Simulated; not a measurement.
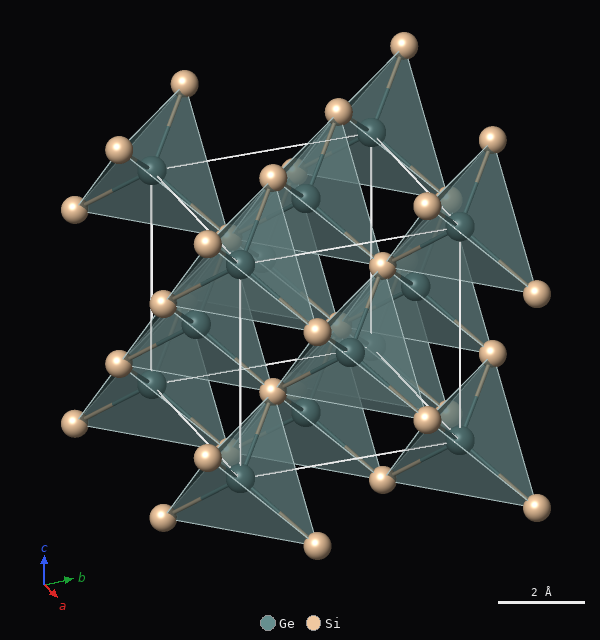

This polyhedral model is shown from a general direction. Lines trace the edges of the conventional unit cell. Some atoms of the next cells are drawn as well.

SiGe, space group F-43m (No. 216), a = 5.54 Å, b = 5.54 Å, c = 5.54 Å, α = 90.00°, β = 90.00°, γ = 90.00°.

Calculation details: DFT, r2SCAN, plane waves, PAW; a 500 eV plane-wave basis, k-points about 0.33 Å⁻¹ apart, no spin polarisation.

How large a gap does the method give, if there is one?

Answer. A semiconductor at this level, with a gap of 0.83 eV, indirect; the smallest direct gap is 2.16 eV.

Estimate ε∞.

Answer. ε∞ averages 12.9.

It goes back to a structure type filled with these elements by a generator (whether the compound takes this form wasn't checked). Earlier steps of the study may have refined or changed the cell and positions. It was run through an electronic-structure code as a DFT input.

Time and hardware: the run behind this (2 atoms in its input) took 41 s on 2 threads (processor not recorded). The program was a development build.
